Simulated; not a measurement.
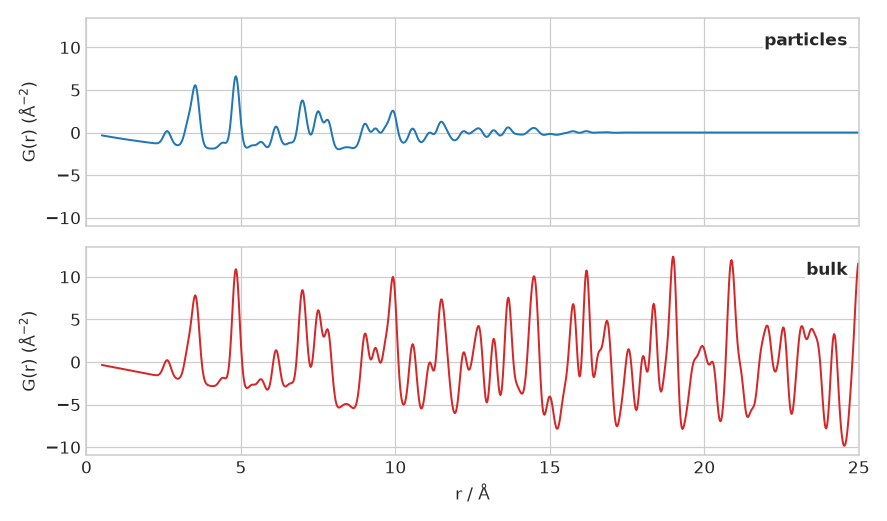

Simulated X-ray pair distribution function, G(r) = R(r)/r − 4πρ₀r, summed over the atomic distances of the structure with each pair weighted by the product of the atomic numbers (X-ray weights at Q = 0); every distance is a Gaussian of σ = 0.12 Å, for spherical particles of ThN with the bulk structure: the bulk G(r) is multiplied by the envelope of a sphere of diameter D, 1 − 3r/2D + r³/2D³, with no surface relaxation. The number density is 0.0557 atoms per Å³. Structure used: the geometry relaxed at fixed volume with the program, DFT r2SCAN, scalar-relativistic, plane waves, PAW; the starting structure was generated, so it need not be a known form of this composition.

> Estimate the particle diameter.

About 18 Å (1.8 nm): the signal is half of the bulk amplitude at r ≈ 6.2 Å and vanishes at r = D, fading from view somewhat earlier.

> Roughly how many atoms does one particle hold?

About 170 (number density 0.0557 Å⁻³ times πD³/6).

Cost: the r2SCAN fixed-volume relaxation behind this (2 atoms in its input) took 20 s on 2 threads (processor not recorded). The program was a development build.
